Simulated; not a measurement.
**Pt: geometry relaxation**

Pt (1 atom in the cell), computed with DFT, PBEsol, PAW with the program's default frozen-core files, scalar-relativistic, no spin polarisation.

The structure was built on a prototype by a generator; it need not be a known phase. Its volume is 1.07 times that of the source entry. It belongs to a series of runs on one base structure; here: sc relaxed under pressure, PAW files. Figures and captions count atoms from 1; the log counts them from 0 in places.

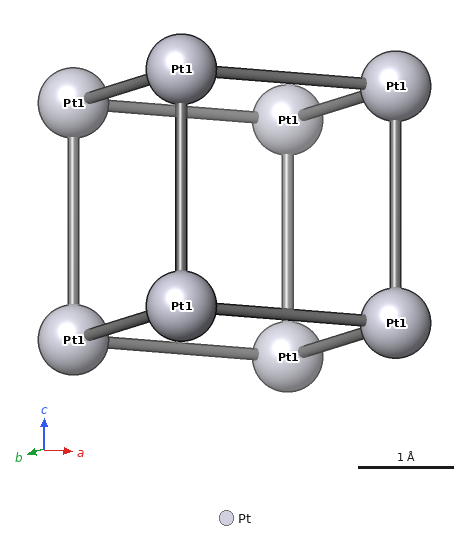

*The input geometry (ball-and-stick view of the cell of the calculation, seen at an oblique angle; atoms are numbered from 1 in the order of the input). An atom can appear more than once, as a periodic image.*

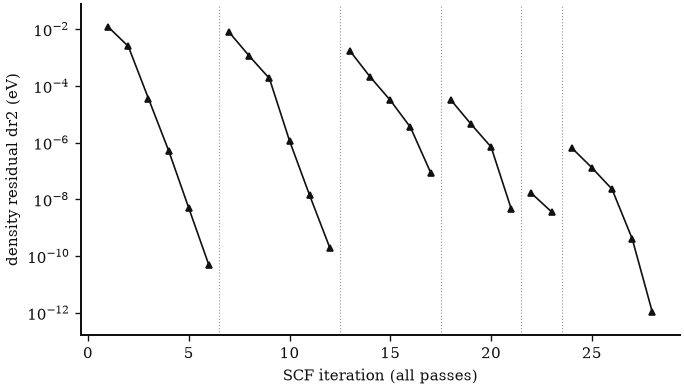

*Convergence of the self-consistent field: density residual dr2 against the SCF iteration. The dotted lines part the SCF passes of the relaxation: geometry steps, rejected trials and re-solves on a re-selected basis.*

The 6 passes take 2 to 6 iterations each, 28 in all.

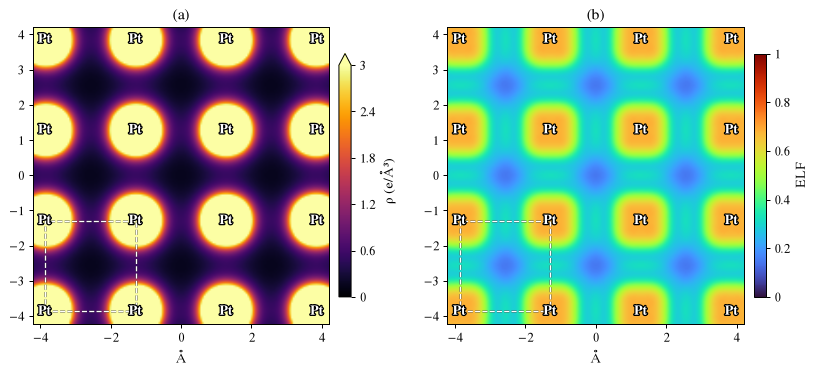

*(a) valence pseudo-density; (b) ELF on the (100) plane of the conventional cell.*

Pt–Pt (2.58 Å): ρ at the midpoint is about 0.53 e/Å³; the ELF is about 0.30 at the midpoint (no shared electron pair). Away from the nuclei the density in this plane falls to 0.15 e/Å³ at its lowest. The strong features right at Pt lie inside the PAW spheres (semicore, d or f shells) and say nothing about bonding. The plotted fields are those of the smooth pseudo-waves, so they aren't physical inside the PAW spheres.

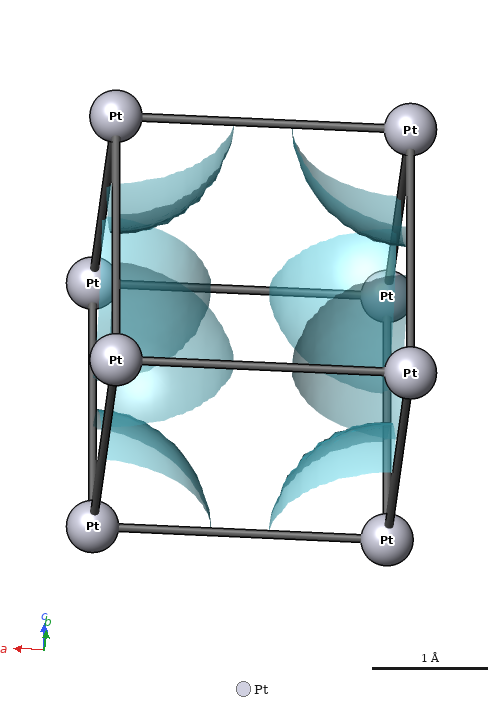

*Isosurface of the valence electron density at 0.8 e/Å³ (cyan), seen at an oblique angle. Sticks mark near contacts. The outline is the cell set on symmetry axes.*

At this value the density breaks into separate islands; it holds about 80 % of the electrons treated as valence (semicore included). It is pinched off along the Pt–Pt (2.58 Å) contacts. On the grid the lowest density along these lines, outside the cores, is 0.53 e/Å³ (Pt–Pt, 2.58 Å).

These pictures come from the run below.

## Input file
```yaml
crystal:
  lattice:
    - [2.5246044458, 0.0, 0.0]
    - [0.0, 2.5246044458, 0.0]
    - [0.0, 0.0, 2.5246044458]
  atoms:
    - { symbol: Pt, position: [0.0, 0.0, 0.0] }
kpoints:
  mp_grid: { grid: [15, 15, 15] }
scf:
  occupations: { method: fermi_dirac, width: 0.1 }
hamiltonian:
  xc: pbesol
  pseudopotentials: { kind: paw }
output:
  forces: true
  stress: true
  eigenvalues: true
  write_density: true
  write_potential: true
  elf: true
  volumetric_format: npy
relax:
  f_tol: 0.005
  max_steps: 40
  cell: { p_target: 2.6, stress_tol: 0.03 }
```

Run as:
```bash
dft run input.yaml --threads 1 --pin off --max-ram 3584MiB --backend cpu --events-out ev --progress --plain --runs-dir out
```

## What the program printed
```
Engine: dft, aarch64-unknown-linux-gnu
Pseudopotentials: kind: paw
Pseudopotential: Pt, paw, valence charge 18, recommended cutoff 420 eV (normal), Pt.paw
Functional definition: PBEsol
  exchange = pbesol_x
  correlation = pbesol_c
Crystal: 1 atoms, lattice volume = 16.091 Å³
Basis set: ecut = 420 eV, 305 PW (Γ), exchange–correlation on 36×36×36 points (8 copies of the dense FFT grid, shifted against one another)
Bands: 13, of which v1, the nominal top of the filled ones, is band 9 counted from 1 (8 counted from 0)
Symmetry: 48 space group operations
Space group: Pm-3m (ITA 221), of the structure as read, at distance tolerance 2.5e-5 Å
k-points: 120 of 3375
Non-local potential: Pt, projectors of the file, l = 0: 3, l = 1: 2, l = 2: 2, l = 3: 1
PAW form: soft (Blöchl's): semilocal exchange-correlation on the pseudo side does not see the compensation charge
PAW frozen core: Pt, regenerated for the run's functional, and the local potential with it (the file was generated under x = pbe(κ = 0.804, μ = 0.2195149727645171), c = pbe(β = 0.06672455060314922))
PAW one-centre angular grid: Pt, 590 points (default); XC on 64 Gauss nodes
Initial density: superposition of atomic densities (neutral atoms: chi_scale 0, normalization atom), corrected by the library's trained network
Initial wavefunctions: pseudopotential atomic-orbital guess
Functional: x = pbesol(κ = 0.804, μ = 0.12345679012345678), c = pbesol(β = 0.046)
SCF iter   1: F=—  HF=-12383.238936 eV  |F-HF|=—  |Δ(HF+E_count)|=         —  Δρ=8.33e-3  dr2=1.20e-2  ethr=1.77e-3  ⟨swp⟩=4.9  Hψ=8661  notcnv=0
preconditioner: auto → none  [metal: Δε(μ)=0.066 eV  Ē_g=14.057 eV  σ=0.100 eV  W_gap=0.16  n_scr=6 (ndim 8)  ℏωp=29.3 eV  f_vac=0.000  D(μ)=1.06/eV (n_scr^D=6)  sad-step TF]
SCF iter   2: F=—  HF=-12383.235760 eV  |F-HF|=—  |Δ(HF+E_count)|=   3.18e-3  Δρ=3.66e-3  dr2=2.47e-3  ethr=6.68e-5  ⟨swp⟩=1.1  Hψ=2568  notcnv=0
SCF iter   3: F=—  HF=-12383.235102 eV  |F-HF|=—  |Δ(HF+E_count)|=   6.57e-4  Δρ=5.74e-4  dr2=3.57e-5  ethr=1.37e-5  ⟨swp⟩=2.2  Hψ=2053  notcnv=0
SCF iter   4: F=—  HF=-12383.235105 eV  |F-HF|=—  |Δ(HF+E_count)|=   2.66e-6  Δρ=7.06e-5  dr2=5.23e-7  ethr=1.99e-7  ⟨swp⟩=2.2  Hψ=2340  notcnv=0
iter 5 did not close the SCF: its close was put off for the readings that it lacked (scf_convergence_deferred on its scf_iter line)
SCF iter   5: F=-12383.235105 eV  HF=-12383.235105 eV  |F-HF|=3.63e-9  |Δ(HF+E_count)|=   1.23e-7  Δρ=6.22e-6  dr2=4.92e-9  ethr=2.91e-9  ⟨swp⟩=2.6  Hψ=2541  notcnv=0
SCF iter   6: F=-12383.235105 eV  HF=-12383.235105 eV  |F-HF|=4.00e-11  |Δ(HF+E_count)|=  8.82e-10  Δρ=7.67e-7  dr2=4.75e-11  ethr=2.73e-11  ⟨swp⟩=4.1  Hψ=7723  notcnv=0
SCF 1 converged in 6 iterations: F = -12383.235105 eV  dr2 = 4.75e-11
  greatest PAW one-centre occupation: 1.000 electrons in one spin orbital (limit 2), on the Pt atom at site 0 (counted from 0), in its partial waves of l = 0
relax step   1: F+E_penalty+E_count = -12383.23510511 eV  Δ(F+E_penalty+E_count) = +0.000e0 eV  max|allowed force component| = 0.000e0 eV/Å  Δτ_max = 0.0000 Å  P = +19.561 GPa  Ω = 16.091 Å³  (6 SCF iters, dr2 threshold 1.00e-7 eV, accepted)
Crystal: 1 atoms, lattice volume = 18.239 Å³
Basis set: ecut = 420 eV, 365 PW (Γ), exchange–correlation on 36×36×36 points (8 copies of the dense FFT grid, shifted against one another)
Initial density: handed on by an earlier stage of this run
Initial wavefunctions: those handed on with the density
iter 1 solved again at ethr=4.26e-5 eV; its pass at ethr=3.10e-3 eV (dr2=7.66e-3 eV) is discarded
SCF iter   1: F=—  HF=-12383.276714 eV  |F-HF|=—  |Δ(HF+E_count)|=         —  Δρ=8.39e-3  dr2=7.83e-3  ethr=4.26e-5  ⟨swp⟩=1.0  Hψ=10781  notcnv=0
preconditioner: auto → none  [metal: Δε(μ)=0.024 eV  Ē_g=12.871 eV  σ=0.100 eV  W_gap=0.06  n_scr=6 (ndim 8)  ℏωp=27.5 eV  f_vac=0.000  D(μ)=1.33/eV (n_scr^D=18)]
SCF iter   2: F=—  HF=-12383.275442 eV  |F-HF|=—  |Δ(HF+E_count)|=   1.27e-3  Δρ=4.14e-3  dr2=1.13e-3  ethr=4.26e-5  ⟨swp⟩=2.3  Hψ=2097  notcnv=0
SCF iter   3: F=—  HF=-12383.275373 eV  |F-HF|=—  |Δ(HF+E_count)|=   6.98e-5  Δρ=1.58e-3  dr2=1.83e-4  ethr=6.30e-6  ⟨swp⟩=2.9  Hψ=2760  notcnv=0
SCF iter   4: F=—  HF=-12383.275390 eV  |F-HF|=—  |Δ(HF+E_count)|=   1.74e-5  Δρ=1.30e-4  dr2=1.15e-6  ethr=1.02e-6  ⟨swp⟩=1.9  Hψ=1956  notcnv=0
SCF iter   5: F=—  HF=-12383.275373 eV  |F-HF|=—  |Δ(HF+E_count)|=   1.72e-5  Δρ=1.64e-5  dr2=1.36e-8  ethr=5.56e-10  ⟨swp⟩=8.3  Hψ=10375  notcnv=0
SCF iter   6: F=-12383.275373 eV  HF=-12383.275373 eV  |F-HF|=1.09e-11  |Δ(HF+E_count)|=   6.70e-9  Δρ=2.14e-6  dr2=1.93e-10  ethr=7.58e-11  ⟨swp⟩=4.0  Hψ=7764  notcnv=0
SCF 2 converged in 6 iterations: F = -12383.275373 eV  dr2 = 1.93e-10
relax step   2: F+E_penalty+E_count = -12383.27537277 eV  Δ(F+E_penalty+E_count) = -4.027e-2 eV  max|allowed force component| = 0.000e0 eV/Å  Δτ_max = 0.0000 Å  P = -9.670 GPa  Ω = 18.239 Å³  energy of the carried Pulay correction = -8.838e-4 eV  (6 SCF iters, dr2 threshold 1.00e-7 eV, accepted)
Crystal: 1 atoms, lattice volume = 17.271 Å³
Basis set: ecut = 420 eV, 341 PW (Γ), exchange–correlation on 36×36×36 points (8 copies of the dense FFT grid, shifted against one another)
iter 1 solved again at ethr=9.58e-6 eV; its pass at ethr=3.10e-3 eV (dr2=1.72e-3 eV) is discarded
SCF iter   1: F=—  HF=-12383.304959 eV  |F-HF|=—  |Δ(HF+E_count)|=         —  Δρ=3.83e-3  dr2=1.70e-3  ethr=9.58e-6  ⟨swp⟩=1.0  Hψ=10643  notcnv=0
preconditioner: auto → none  [metal: Δε(μ)=0.020 eV  Ē_g=13.356 eV  σ=0.100 eV  W_gap=0.05  n_scr=6 (ndim 8)  ℏωp=28.3 eV  f_vac=0.000  D(μ)=1.20/eV (n_scr^D=18)]
SCF iter   2: F=—  HF=-12383.304601 eV  |F-HF|=—  |Δ(HF+E_count)|=   3.58e-4  Δρ=1.81e-3  dr2=2.06e-4  ethr=9.47e-6  ⟨swp⟩=2.1  Hψ=2088  notcnv=0
SCF iter   3: F=—  HF=-12383.304575 eV  |F-HF|=—  |Δ(HF+E_count)|=   2.58e-5  Δρ=7.39e-4  dr2=3.10e-5  ethr=1.15e-6  ⟨swp⟩=2.9  Hψ=2752  notcnv=0
SCF iter   4: F=—  HF=-12383.304554 eV  |F-HF|=—  |Δ(HF+E_count)|=   2.12e-5  Δρ=2.58e-4  dr2=3.44e-6  ethr=1.72e-7  ⟨swp⟩=1.0  Hψ=1571  notcnv=0
SCF iter   5: F=-12383.304555 eV  HF=-12383.304555 eV  |F-HF|=1.07e-8  |Δ(HF+E_count)|=   6.83e-7  Δρ=4.00e-5  dr2=8.76e-8  ethr=5.56e-10  ⟨swp⟩=6.2  Hψ=8739  notcnv=0
SCF 3 converged in 5 iterations: F = -12383.304555 eV  dr2 = 8.76e-8
relax step   3: F+E_penalty+E_count = -12383.30455466 eV  Δ(F+E_penalty+E_count) = -2.918e-2 eV  max|allowed force component| = 0.000e0 eV/Å  Δτ_max = 0.0000 Å  P = +0.753 GPa  Ω = 17.271 Å³  energy of the carried Pulay correction = -4.997e-4 eV  (5 SCF iters, dr2 threshold 1.00e-7 eV, accepted)
Crystal: 1 atoms, lattice volume = 17.134 Å³
iter 1 solved again at ethr=1.51e-7 eV; its pass at ethr=3.10e-3 eV (dr2=2.72e-5 eV) is discarded
SCF iter   1: F=—  HF=-12383.303225 eV  |F-HF|=—  |Δ(HF+E_count)|=         —  Δρ=5.72e-4  dr2=3.21e-5  ethr=1.51e-7  ⟨swp⟩=2.0  Hψ=10283  notcnv=0
preconditioner: auto → none  [metal: Δε(μ)=0.020 eV  Ē_g=13.451 eV  σ=0.100 eV  W_gap=0.05  n_scr=6 (ndim 8)  ℏωp=28.4 eV  f_vac=0.000  D(μ)=1.19/eV (n_scr^D=18)]
SCF iter   2: F=—  HF=-12383.303198 eV  |F-HF|=—  |Δ(HF+E_count)|=   2.66e-5  Δρ=2.80e-4  dr2=4.51e-6  ethr=1.51e-7  ⟨swp⟩=2.0  Hψ=2093  notcnv=0
SCF iter   3: F=—  HF=-12383.303198 eV  |F-HF|=—  |Δ(HF+E_count)|=   1.33e-7  Δρ=1.06e-4  dr2=6.97e-7  ethr=2.50e-8  ⟨swp⟩=2.7  Hψ=2639  notcnv=0
SCF iter   4: F=-12383.303198 eV  HF=-12383.303198 eV  |F-HF|=2.39e-9  |Δ(HF+E_count)|=   1.16e-7  Δρ=8.21e-6  dr2=4.54e-9  ethr=5.56e-10  ⟨swp⟩=5.5  Hψ=8688  notcnv=0
SCF 4 converged in 4 iterations: F = -12383.303198 eV  dr2 = 4.54e-9
relax step   4: F+E_penalty+E_count = -12383.30319832 eV  Δ(F+E_penalty+E_count) = +1.356e-3 eV  max|allowed force component| = 0.000e0 eV/Å  Δτ_max = 0.0000 Å  P = +2.555 GPa  Ω = 17.134 Å³  energy of the carried Pulay correction = -4.433e-4 eV  (4 SCF iters, dr2 threshold 1.00e-7 eV, accepted)
Crystal: 1 atoms, lattice volume = 17.131 Å³
iter 1 solved again at ethr=7.73e-11 eV; its pass at ethr=3.10e-3 eV (dr2=1.39e-8 eV) is discarded
SCF iter   1: F=—  HF=-12383.303166 eV  |F-HF|=—  |Δ(HF+E_count)|=         —  Δρ=1.72e-5  dr2=1.63e-8  ethr=7.73e-11  ⟨swp⟩=2.0  Hψ=9928  notcnv=0
preconditioner: auto → none  [metal: Δε(μ)=0.020 eV  Ē_g=13.455 eV  σ=0.100 eV  W_gap=0.05  n_scr=6 (ndim 8)  ℏωp=28.4 eV  f_vac=0.000  D(μ)=1.19/eV (n_scr^D=18)]
SCF iter   2: F=-12383.303145 eV  HF=-12383.303145 eV  |F-HF|=2.56e-9  |Δ(HF+E_count)|=   2.13e-5  Δρ=8.69e-6  dr2=3.60e-9  ethr=2.85e-11  ⟨swp⟩=4.9  Hψ=7809  notcnv=0
SCF 5 converged in 2 iterations: F = -12383.303145 eV  dr2 = 3.60e-9
relax step   5: F+E_penalty+E_count = -12383.30314454 eV  Δ(F+E_penalty+E_count) = +5.378e-5 eV  max|allowed force component| = 0.000e0 eV/Å  Δτ_max = 0.0000 Å  P = +2.601 GPa  Ω = 17.131 Å³  energy of the carried Pulay correction = -4.419e-4 eV  (2 SCF iters, dr2 threshold 5.13e-9 eV, accepted)
Initial wavefunctions: pseudopotential atomic-orbital guess (no wavefunctions were taken with the density)
iter 1 solved again at ethr=8.36e-9 eV; its pass at ethr=3.10e-3 eV (dr2=1.50e-6 eV) is discarded
SCF iter   1: F=—  HF=-12383.303518 eV  |F-HF|=—  |Δ(HF+E_count)|=         —  Δρ=2.11e-4  dr2=6.50e-7  ethr=8.36e-9  ⟨swp⟩=3.1  Hψ=12891  notcnv=0
SCF iter   2: F=—  HF=-12383.303501 eV  |F-HF|=—  |Δ(HF+E_count)|=   1.70e-5  Δρ=1.02e-4  dr2=1.30e-7  ethr=3.61e-9  ⟨swp⟩=2.0  Hψ=2601  notcnv=0
SCF iter   3: F=—  HF=-12383.303502 eV  |F-HF|=—  |Δ(HF+E_count)|=   1.16e-6  Δρ=1.68e-5  dr2=2.27e-8  ethr=7.24e-10  ⟨swp⟩=2.1  Hψ=2626  notcnv=0
SCF iter   4: F=—  HF=-12383.303502 eV  |F-HF|=—  |Δ(HF+E_count)|=   1.60e-8  Δρ=4.86e-6  dr2=4.06e-10  ethr=1.26e-10  ⟨swp⟩=2.4  Hψ=2374  notcnv=0
SCF iter   5: F=-12383.303502 eV  HF=-12383.303502 eV  |F-HF|=7.28e-12  |Δ(HF+E_count)|=   3.00e-9  Δρ=2.21e-7  dr2=1.04e-12  ethr=1.00e-12  ⟨swp⟩=3.8  Hψ=6930  notcnv=0
SCF 6 converged in 5 iterations: F = -12383.303502 eV  dr2 = 1.04e-12
relax step   6: F+E_penalty+E_count = -12383.30350233 eV  Δ(F+E_penalty+E_count) = -3.578e-4 eV  max|allowed force component| = 0.000e0 eV/Å  Δτ_max = 0.0000 Å  P = +2.576 GPa  Ω = 17.131 Å³  stress off target by 2.36e-2 GPa  SCF on the basis re-selected at this cell (its energy is not comparable with the rows above)  (5 SCF iters)
basis re-selected at this cell: Δ(F+E_penalty+E_count) = -3.578e-4 eV, ΔP = -0.024 GPa vs the last step (what re-selecting the basis moved, of the pressure what is left beyond the Pulay correction that the steps carried, after the strain that the cell walked since its last selection, with what the two solves' SCF thresholds leave and, on support functions, any second-order correction that the steps lacked; it is no measure of the basis error at this ecutwfc). This SCF's stress stands 2.36e-2 GPa from its target on what of the cell is left free (relax.cell.stress_tol is 3.00e-2 GPa) and its largest allowed force component is 0.00e0 eV/Å (relax.f_tol is 5.00e-3 eV/Å): within both
SCF converged after 5 iterations
Free energy (F): -12383.303502 eV
Harris-Foulkes:  -12383.303502 eV  (|F-HF|=7.28e-12)
Internal energy: -12383.264046 eV  (E = F + TS)
E sigma→0 (E₀):  -12383.283774 eV
Entropy (-TS):   -0.039456 eV (-39.456 meV/atom)
Fermi energy:    19.521536 eV
--- Per-component energies (eV) ---
  E_band       = -192.094964
  E_kinetic    = 638.624583
  E_local      = -1722.430246  (includes V_loc(G=0)·N_el)
  E_nonlocal   = 203.427746
  E_hartree    = 641.337052
  E_xc         = -260.095477
  E_vxc        = -302.068739  (∫ρ·V_xc dr)
  E_paw        = -9316.889991  (= ΣΔE_a)
  E_vpaw       = -292.322614  (= ΣTr[D̂ρ^β])
  E_aug_tail   = 0.000206  (compensation charges beyond the density's cutoff)
  E_ewald      = -2567.524900
  E_core_change = 0.286981  (= ΣΔE_core)
  E_smearing   = -0.039456  (= −TS)
  E_closure    = 0.000000  (closes the sum)
  Σ components = -12383.303502   (vs F -12383.303502, Δ=0.00e0)
--- Forces (eV/Å), atoms counted from 1 ---
  atom   1  Pt     0.00000000     0.00000000     0.00000000
  max |Σ_I F_I| component: 4.11e-33 eV/Å
--- Stress (GPa, compression-positive) ---
        2.576429       0.000000      -0.000000
        0.000000       2.576429      -0.000000
       -0.000000      -0.000000       2.576429
  P = ⅓ Tr σ = 2.5764 GPa (25.764 kbar)
--- Band table (eV; the first three rows and the last of 120) ---
  k-point 0: bands = ["-78.7431", "-32.6667", "-32.6667", "-32.6667", "10.5957", "13.4319", "13.4319", "19.8912", "19.8912", "19.8912", "34.9423", "34.9423", "34.9423"]
  k-point 1: bands = ["-78.7417", "-32.6909", "-32.6648", "-32.6648", "10.7282", "13.4571", "13.5529", "19.7649", "19.7649", "19.9009", "34.0373", "35.1802", "35.1802"]
  k-point 2: bands = ["-78.7379", "-32.7590", "-32.6593", "-32.6593", "11.0956", "13.5290", "13.9273", "19.4242", "19.4242", "19.9287", "32.1998", "35.8466", "35.8466"]
  k-point 119: bands = ["-78.6512", "-33.0897", "-33.0892", "-33.0892", "14.3218", "14.3669", "14.3669", "21.5951", "21.5951", "29.1136", "29.4138", "30.0382", "30.0382"]
--- Relaxed structure (5 steps of the walk, 5 accepted, 1 SCFs on fresh bases) ---
  F+E_penalty+E_count = -12383.30350233 eV   max|allowed force component| = 0.000e0 eV/Å   (the final SCF, on the basis selected at the relaxed cell)
  cell:  # Å, volume = 17.1305 Å³
    - [2.577846316945588, -3.260037666280477e-35, 7.056727686856356e-34]
    - [-1.0597630136693304e-33, 2.577846316945588, 0.0]
    - [1.9209145018237275e-34, 0.0, 2.577846316945588]
  atoms:
    - { symbol: Pt, position: [0.0, 0.0, 0.0] }
```

## File rho_z.tsv
```
# z_ang	rho[e/angstrom^3]
# format = dft-planar-average/11
# lattice	2.577846317	-0.000000000	0.000000000
# lattice	-0.000000000	2.577846317	0.000000000
# lattice	0.000000000	0.000000000	2.577846317
# sites	1
# site	78	0.000000000	0.000000000	0.000000000
0.000000	2.330938e0
0.143214	2.230705e0
0.286427	1.932095e0
0.429641	1.484191e0
0.572855	1.010133e0
0.716068	6.313314e-1
0.859282	3.966667e-1
1.002496	2.781606e-1
1.145709	2.240330e-1
1.288923	2.080174e-1
1.432137	2.240330e-1
1.575351	2.781606e-1
1.718564	3.966667e-1
1.861778	6.313314e-1
2.004992	1.010133e0
2.148205	1.484191e0
2.291419	1.932095e0
2.434633	2.230705e0
```

## Trajectory as extended XYZ (Å, eV, eV/Å), 6 frames, from step=1 to step=6
```
1
Lattice="2.5246 0.0000 0.0000 0.0000 2.5246 0.0000 0.0000 0.0000 2.5246" Properties=species:S:1:pos:R:3:forces:R:3 step=1 energy=-12383.23510 pressure_GPa=19.56
Pt    0.0000    0.0000    0.0000    0.0000   0.0000   0.0000
1
Lattice="2.6323 0.0000 0.0000 0.0000 2.6323 0.0000 0.0000 0.0000 2.6323" Properties=species:S:1:pos:R:3:forces:R:3 step=2 energy=-12383.27537 pressure_GPa=-9.67
Pt    0.0000    0.0000    0.0000    0.0000   0.0000   0.0000
1
Lattice="2.5849 0.0000 0.0000 0.0000 2.5849 0.0000 0.0000 0.0000 2.5849" Properties=species:S:1:pos:R:3:forces:R:3 step=3 energy=-12383.30456 pressure_GPa=0.75
Pt    0.0000    0.0000    0.0000    0.0000   0.0000   0.0000
1
Lattice="2.5780 0.0000 0.0000 0.0000 2.5780 0.0000 0.0000 0.0000 2.5780" Properties=species:S:1:pos:R:3:forces:R:3 step=4 energy=-12383.30320 pressure_GPa=2.55
Pt    0.0000    0.0000    0.0000    0.0000   0.0000   0.0000
1
Lattice="2.5778 0.0000 0.0000 0.0000 2.5778 0.0000 0.0000 0.0000 2.5778" Properties=species:S:1:pos:R:3:forces:R:3 step=5 energy=-12383.30314 pressure_GPa=2.60
Pt    0.0000    0.0000    0.0000    0.0000   0.0000   0.0000
1
Lattice="2.5778 0.0000 0.0000 0.0000 2.5778 0.0000 0.0000 0.0000 2.5778" Properties=species:S:1:pos:R:3:forces:R:3 step=6 energy=-12383.30350 pressure_GPa=2.58
Pt    0.0000    0.0000    0.0000    0.0000   0.0000   0.0000
```

## Results in brief

```csv
quantity,value
outcome,converged
space group (tolerance 0.01 Å),Pm-3m (221)
electrons treated,18
free energy,−12383.3035 eV
Fermi energy,19.522 eV
pressure,2.58 GPa
final volume,17.13 Å³
largest force (length of the vector) at the end,under 0.001 eV/Å
final cell,"a = 2.578 Å, b = 2.578 Å, c = 2.578 Å, α = 90.00°, β = 90.00°, γ = 90.00°"
hardware,"1 thread of Arm Neoverse V2, 112 GiB of memory available, shared host"
wall time,11 s
peak memory,0.23 GiB
```

Spin–orbit coupling is left out, which matters for Pt.
